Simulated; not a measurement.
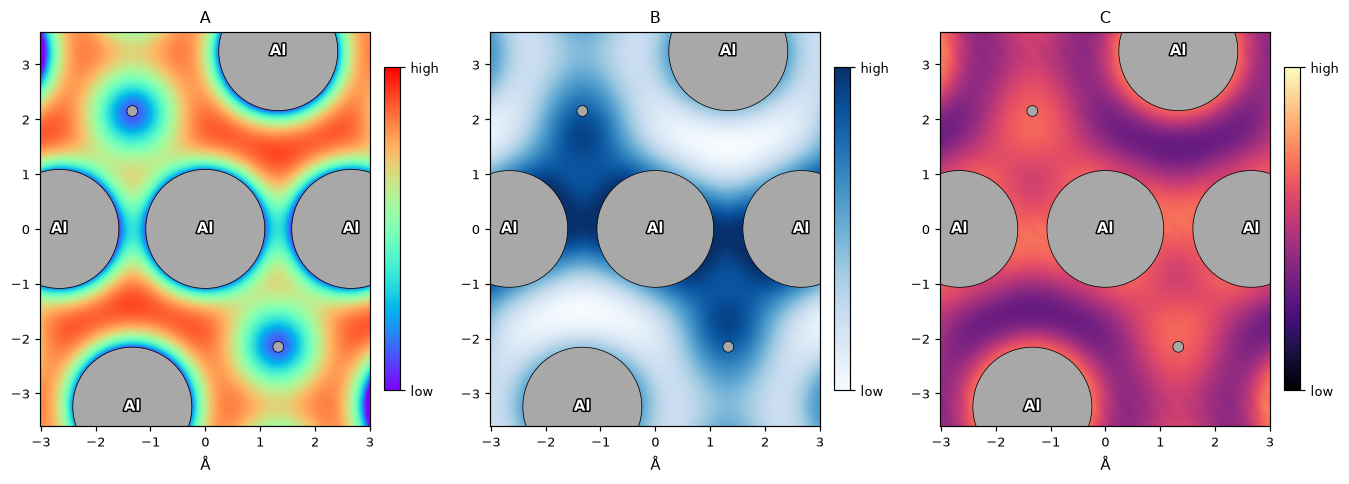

Al: 3 fields on the (101̄) plane of the conventional cell, with unlabelled colour scales. Grey discs cover the atomic cores.

Space group P6/mmm; a structure generated by program, which may or may not match a known phase.

Computed with DFT PBE, scalar-relativistic, plane waves, PAW.

Question: Which field does each panel show? The fields are: electron localisation function, electrostatic potential energy of an electron and valence pseudo-density.

Answer: Panel A: electrostatic potential energy of an electron (low next to the atoms, rising into the space between them). Panel B: valence pseudo-density. Panel C: electron localisation function. From the grid: Al–Al (2.66 Å): the density is about 0.25 e/Å³ at the midpoint; the ELF peaks at about 0.70 between the atoms.

Time and hardware: the PBE cell relaxation behind this (6 atoms in its input) took 34 s on one thread of Arm Neoverse V1, with a peak memory of 0.44 GiB. The host was shared with other jobs. The program was a development build.
